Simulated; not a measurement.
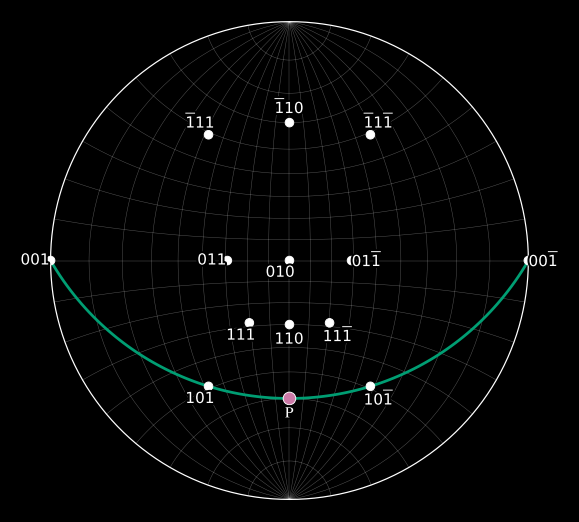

Stereographic projection of plane normals (upper hemisphere) centred on (0 1 0). Crystal: BeTe, the input geometry of an electronic-structure calculation (not necessarily at equilibrium); the starting structure was generated, so it need not be a known form of this composition. Geometry calculated from the standardised cell; symmetry tolerance 0.002 Å.

a = 3.864 Å, b = 3.864 Å, c = 6.003 Å, α = 90.00°, β = 90.00°, γ = 120.00°.

**Index the pole marked P.**

P is (1 0 0), in four indices (1 0 −1 0), 60.0° from the centre.

**Which zone does the coloured great circle trace?**

The zone [0 1 0]: its poles satisfy k = 0.

**What is the angle between the normals of (0 1 1) and (1 1 0), and what are their d_hkl = 1/|g|?**

40.8°; d = 2.923 Å and 1.932 Å.

The PBE single point behind this (4 atoms in its input) took 0.89 s (wall time) on 4 threads of Arm Neoverse V1. The host was shared, so the time is rough. The program was a development build.
